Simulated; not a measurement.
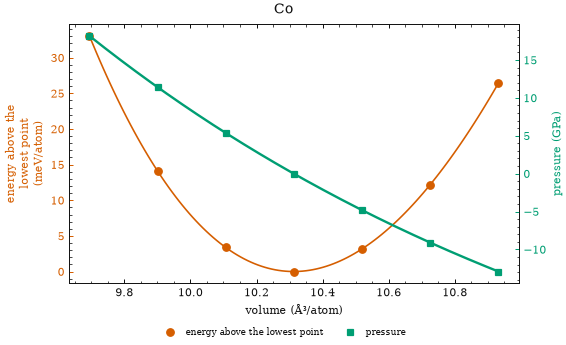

Plotted: energy above the lowest point and pressure against volume for Co, space group Fm-3m (No. 225) (one of a set of cubic test structures, which need not be the stable phase).

How it was computed, with a development build: equation of state of a cubic crystal from periodic Kohn-Sham density functional theory without spin, third-order Birch-Murnaghan fit to the free energies; pressure corrected for the finite basis. Level: PBE.

structure type fcc; atoms in cell 1; space group number 225; lattice centring face-centred primitive; k mesh 54×54×54; occupation method Fermi–Dirac; occupation width 0.06123 eV; wave cutoff 420 eV; datasets soft-1 PAW; density tolerance 1e−07 eV; bands 13; density cutoff ratio 4; search for lower states default.

Q: Give the fitted equation-of-state parameters.

A: A third-order Birch–Murnaghan fit gives V0 = 10.31 Å³/atom, B0 = 254 GPa and B′ = 4.7.

Q: Read off the course of the pressure.

A: It falls from 18.2 GPa at volume 9.69 Å³/atom to −12.9 GPa at 10.93 Å³/atom, and changes sign near 10.31 Å³/atom.

Note: cubic model structure, not the ambient form; known magnet treated without spin, far from its ground state.
